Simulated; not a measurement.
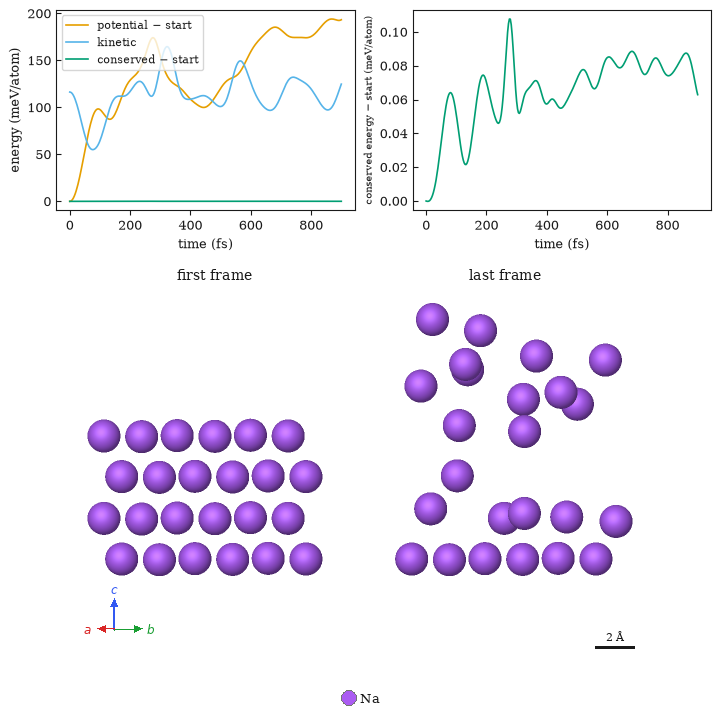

A Born-Oppenheimer molecular dynamics run of a slab of Na(100) (24 atoms in the cell), 900 fs long. Style: spheres-only. Shown: the simulation cell, with the vacuum cut short, from a free direction.

All numbers below come from DFT PBEsol, scalar-relativistic, plane waves, PAW. Run with plane-wave cutoff 420 eV; k-point mesh 2 × 1 × 1; Fermi-Dirac smearing 0.15 eV; low-accuracy preset; 6 atoms held fixed; Nosé-Hoover thermostat (NVT); set temperature 1200 K; time step 3 fs; thermostat time 50.0 fs.

Question: Check the integration.

Answer: The conserved quantity stays between −0.00021 and 0.11 meV per atom of its start. A straight-line fit has a slope that amounts to +0.051 meV per atom over 900 fs (under 0.1 % of the mean kinetic energy), and the ripple about it is under 0.1 % of the kinetic energy's fluctuation. With a drift under 2 % and a ripple under 7 %, the integration is accurate. Over the second half the temperature averages 1195 K (spread ±152 K). The potential energy still changes at the end, so equilibrium isn't shown. The potential energy in the second half lies on average 162 meV per atom above the first frame.

Limits of the set-up: the k-point mesh may be coarse for a cell with partly filled bands; the program's low-accuracy preset was used.

Timing: the PBEsol dynamics run behind this (24 atoms in its input) took 18 min on 4 threads of AMD EPYC 9R14 (Zen 4), with a peak memory of 2.9 GiB. Command: `dft run input.yaml --threads 4 --pin off --max-ram 10240MiB --backend cpu --events-out ev --progress --plain --runs-dir out`. The host was shared, so the time is rough. The program was a development build.
